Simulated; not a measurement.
A series of calculations on Tl$_{12}$H

### Relaxation

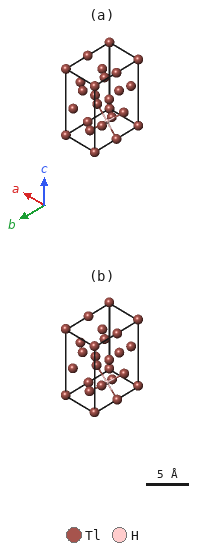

The structure of a defect cell of composition Tl12H before (top) and after (bottom) a relaxation, at one scale.

Style: ball-and-stick. Shown: the cell of the calculation, reduced to other axes, from a free direction. Lengths and directions refer to the drawn axes.

It is an interstitial H in hcp Tl. The run prepares the start of a later molecular dynamics calculation, from a guessed geometry.

The calculation used an electronic-structure code, DFT PBE, scalar-relativistic, plane waves, PAW.

Input file:
```yaml
accuracy: low
crystal:
  lattice:
    - [6.92, 0.0, 0.0]
    - [-5.19, 8.989344, 0.0]
    - [0.0, 0.0, 5.53254]
  atoms:
    - { symbol: Tl, position: [0.0, 0.0, 0.0] }
    - { symbol: Tl, position: [0.1666667, 0.2222222, 0.5] }
    - { symbol: Tl, position: [0.0, 0.3333333, 0.0] }
    - { symbol: Tl, position: [0.1666667, 0.5555556, 0.5] }
    - { symbol: Tl, position: [0.0, 0.6666667, 0.0] }
    - { symbol: Tl, position: [0.1666667, 0.8888889, 0.5] }
    - { symbol: Tl, position: [0.5, 0.0, 0.0] }
    - { symbol: Tl, position: [0.6666667, 0.2222222, 0.5] }
    - { symbol: Tl, position: [0.5, 0.3333333, 0.0] }
    - { symbol: Tl, position: [0.6666667, 0.5555556, 0.5] }
    - { symbol: Tl, position: [0.5, 0.6666667, 0.0] }
    - { symbol: Tl, position: [0.6666667, 0.8888889, 0.5] }
    - { symbol: H, position: [0.3317399, 0.7741908, 0.7611088] }
basis:
  ecutwfc: 420.0
kpoints:
  mp_grid: { grid: [2, 1, 2] }
hamiltonian:
  xc: pbe
scf:
  occupations: { method: fermi_dirac, width: 0.05 }
  lower_state_search: "off"
relax:
  f_tol: 0.08
  max_steps: 25
  adjacent_minimum: "off"
```

Launched with:
```bash
dft run input.yaml --threads 1 --pin off --max-ram 3072MiB --backend cpu --events-out ev --progress --plain --runs-dir out
```

> What changed between the two?

The energy falls by 0.120 eV per cell of the calculation in 2 geometry steps. Largest force component: 0.29 eV/Å at the start, 0.067 eV/Å at the end. Tl11 moves most: 0.17 Å along [1 0 2]. By element the largest moves are Tl 0.17 Å, H 0.01 Å. The cell stays as it was. Some distances before and after: Tl5–H13 2.388 → 2.448 Å, Tl12–H13 2.473 → 2.518 Å, Tl11–H13 2.377 → 2.416 Å, Tl6–H13 2.484 → 2.508 Å. Cost: 15 s on 1 thread of Arm Neoverse V2 (shared host), peak memory 0.54 GiB.

Limits of the set-up: the k-point mesh may be coarse for a cell with partly filled bands; the program's low-accuracy preset was used; the periodic images lie only 5.5 Å apart, so the values are limited by the cell's size.

### Dynamics

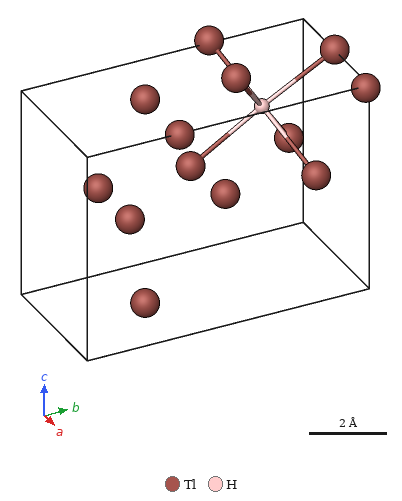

Starting frame of a dynamics run of Tl with an interstitial H (13 atoms in the cell). The picture is a ball-and-stick view of the simulation cell, seen slightly off an axis. Bonds to atoms that aren't drawn are left out.

Method: DFT PBE, scalar-relativistic, plane waves, PAW.

Input
```yaml
accuracy: low
crystal:
  lattice:
    - [6.92, 0.0, 0.0]
    - [-5.19, 8.989344, 0.0]
    - [0.0, 0.0, 5.53254]
  atoms:
    - { symbol: Tl, position: [-0.01402324, -0.00957326, -0.01427707] }
    - { symbol: Tl, position: [0.17641563, 0.23172895, 0.49757041] }
    - { symbol: Tl, position: [-0.00884813, 0.329354, -0.00903299] }
    - { symbol: Tl, position: [0.18020851, 0.55818824, 0.49186137] }
    - { symbol: Tl, position: [-0.00374709, 0.66690022, 0.0106188] }
    - { symbol: Tl, position: [0.18252127, 0.90623471, 0.50783117] }
    - { symbol: Tl, position: [0.485725, -0.00244497, 0.00810331] }
    - { symbol: Tl, position: [0.67610182, 0.22674461, 0.50885823] }
    - { symbol: Tl, position: [0.49072374, 0.32400996, 0.00366388] }
    - { symbol: Tl, position: [0.67974986, 0.56441406, 0.51571316] }
    - { symbol: Tl, position: [0.48372411, 0.64853998, -0.00846793] }
    - { symbol: Tl, position: [0.67068059, 0.88850244, 0.4892154] }
    - { symbol: H, position: [0.33250805, 0.77492526, 0.75945107] }
basis:
  ecutwfc: 420.0
kpoints:
  mp_grid: { grid: [2, 1, 2] }
hamiltonian:
  xc: pbe
scf:
  occupations: { method: fermi_dirac, width: 0.05 }
  lower_state_search: "off"
md:
  timestep: 0.5
  n_steps: 170
  ensemble: nve
  temperature: 1200.0
  initial_velocities: maxwell_boltzmann
  seed: 21164
```

Command:
```bash
dft run input.yaml --threads 1 --pin off --max-ram 3072MiB --backend cpu --events-out ev --progress --plain --runs-dir out
```

Q: What does the trajectory do?

A: Over the second half the temperature averages 654 K (spread ±146 K). The potential energy still changes at the end, so equilibrium isn't shown. The potential energy in the second half lies on average 65.1 meV per atom above the first frame. In the second half of the run the atoms are, in the root-mean-square, this far from where they began (common drift taken out): H 0.26 Å, Tl 0.22 Å. The run lasts only 85 fs, too short to tell vibration from diffusion.

Along the run (each row but the first and the last is the mean over the interval that it begins):

```csv
time (fs),potential energy (meV/atom),T (K)
0.0,0.0,1200
14.0,9.6,1120
28.0,24.0,999
42.0,43.5,836
56.0,64.7,658
70.0,83.2,503
84.0,90.7,440
```

The paths of the atoms, magnified 2 times:

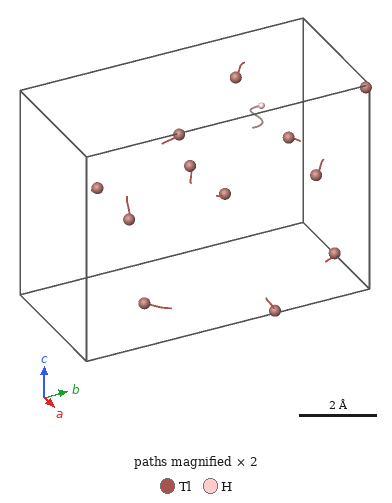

Limits of the set-up: the k-point mesh may be coarse for a cell with partly filled bands; the program's low-accuracy preset was used; the periodic images lie only 5.5 Å apart, so the values are limited by the cell's size.

The run took 9.1 min on 1 thread of Arm Neoverse V2 (shared host), peak memory 0.65 GiB.

### Dynamics

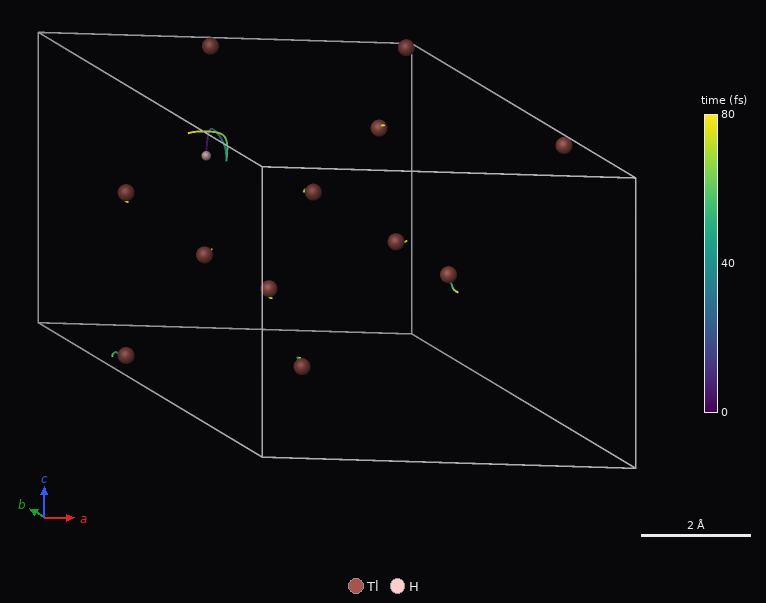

First-principles dynamics of Tl with an interstitial H (13 atoms in the cell), 80 fs long. It starts from the last geometry of an earlier run, with fresh velocities. Lines trace each atom's path, coloured by time; spheres stand at the starting positions. Seen slightly off an axis in the simulation cell.

Level of theory: DFT PBE, scalar-relativistic, plane waves, PAW. Run with plane-wave cutoff 420 eV; k-point mesh 2 × 1 × 2; Fermi-Dirac smearing 0.05 eV; low-accuracy preset; Nosé-Hoover thermostat (NVT); set temperature 840 K; time step 0.5 fs; thermostat time 50.0 fs.

The input:
```yaml
accuracy: low
crystal:
  lattice:
    - [6.92, 0.0, 0.0]
    - [-5.19, 8.989344, 0.0]
    - [0.0, 0.0, 5.53254]
  atoms:
    - { symbol: Tl, position: [-0.01805916, -0.00551548, -0.01227397] }
    - { symbol: Tl, position: [0.15373571, 0.22611087, 0.48127156] }
    - { symbol: Tl, position: [-0.01279683, 0.29908343, -0.0268034] }
    - { symbol: Tl, position: [0.18041067, 0.558533, 0.44508417] }
    - { symbol: Tl, position: [0.02188697, 0.64420042, 0.05249036] }
    - { symbol: Tl, position: [0.18959898, 0.92392142, 0.49059661] }
    - { symbol: Tl, position: [0.45376794, -0.01203422, -0.02414075] }
    - { symbol: Tl, position: [0.63702738, 0.23078757, 0.54624112] }
    - { symbol: Tl, position: [0.52989518, 0.36208637, -0.01384402] }
    - { symbol: Tl, position: [0.68628508, 0.54728627, 0.51494877] }
    - { symbol: Tl, position: [0.50148946, 0.65873091, 0.02607391] }
    - { symbol: Tl, position: [0.67611456, 0.89946718, 0.52232187] }
    - { symbol: H, position: [0.30739602, 0.76300374, 0.69690347] }
basis:
  ecutwfc: 420.0
kpoints:
  mp_grid: { grid: [2, 1, 2] }
hamiltonian:
  xc: pbe
scf:
  occupations: { method: fermi_dirac, width: 0.05 }
  lower_state_search: "off"
md:
  timestep: 0.5
  n_steps: 160
  ensemble: nvt_nose_hoover
  temperature: 840.0
  initial_velocities: maxwell_boltzmann
  seed: 504825
  nose_hoover: { tau: 50.0, chain_length: 1 }
```

Run as
```bash
dft run input.yaml --threads 1 --pin off --max-ram 3072MiB --backend cpu --events-out ev --progress --plain --runs-dir out
```

### What do the traces tell about the motion?

In the second half of the run the atoms are, in the root-mean-square, this far from where they began (common drift taken out): H 0.96 Å, Tl 0.20 Å. The run lasts only 80 fs, too short to tell vibration from diffusion. Over the second half the temperature averages 921 K (spread ±23 K). The potential energy in the second half lies on average 13.5 meV per atom below the first frame. The conserved quantity stays between −0.0088 and 0.0088 meV per atom of its start. A straight-line fit has a slope that amounts to −0.0033 meV per atom over 80 fs (under 0.1 % of the mean kinetic energy), and the ripple about it is under 0.1 % of the kinetic energy's fluctuation. With a drift under 2 % and a ripple under 7 %, the integration is accurate.

Limits of the set-up: the k-point mesh may be coarse for a cell with partly filled bands; the program's low-accuracy preset was used; the periodic images lie only 5.5 Å apart, so the values are limited by the cell's size.

The run took 10 min on 1 thread of Arm Neoverse V2 (shared host), peak memory 0.65 GiB.
